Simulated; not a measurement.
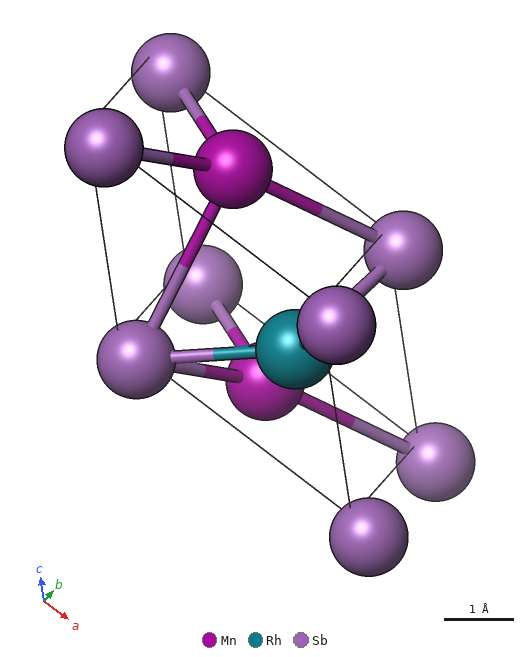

An orthographic ball-and-stick view of the structure, slightly off an axis. One cell (the run's own, in a reduced setting) is framed, with atoms on its boundary repeated. A few atoms beyond the faces are included.

```xyz
3
Lattice="3.0440 2.9922 -0.0096 -3.0441 2.9923 0.0222 -0.0159 -2.9859 3.0655" Properties=species:S:1:pos:R:3 pbc="T T T"
Mn   -0.2979    0.1000    3.0615
Rh    1.6113    1.4508    1.5621
Sb    0.1493   -2.6257    2.9257
```

Computational set-up: unnamed code, DFT, PAW plane waves, r2SCAN, spin-orbit, a kinetic-energy cutoff of 500 eV, k-points about 0.36 Å⁻¹ apart, Fermi-Dirac smearing of 0.03 eV, spinor wavefunctions. The state is ferromagnetic. The pressure of the cell is 14 GPa.

Q: Predict the Bader charges.

A: Mn +0.81 e; Sb +0.17 e; Rh -0.98 e.

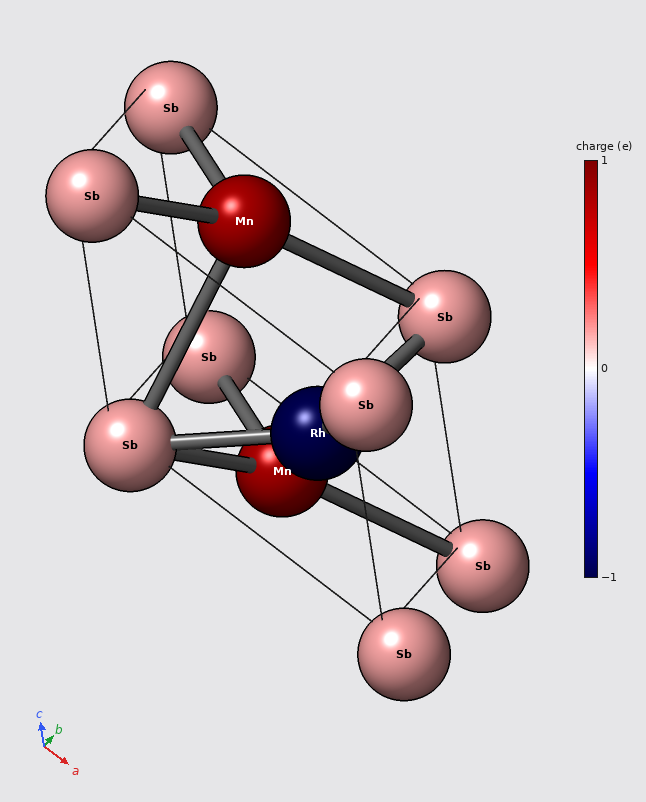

The atoms coloured by those charges.

About the cell: it is a generated cell, made by substituting some atoms of a known structure, with the atoms shaken, and it is unrelaxed. The program was used for an electronic-structure calculation on it.

At this level of theory the cell isn't at rest (compressed, at 14 GPa and force components up to 3.2 eV/Å), so its distances can differ from those at equilibrium, the more so the softer the solid, and its magnetic state may change on relaxation.

Run time: the run behind this (3 atoms in its input) took 3.7 min on 2 threads (processor not recorded). The program was a development build.
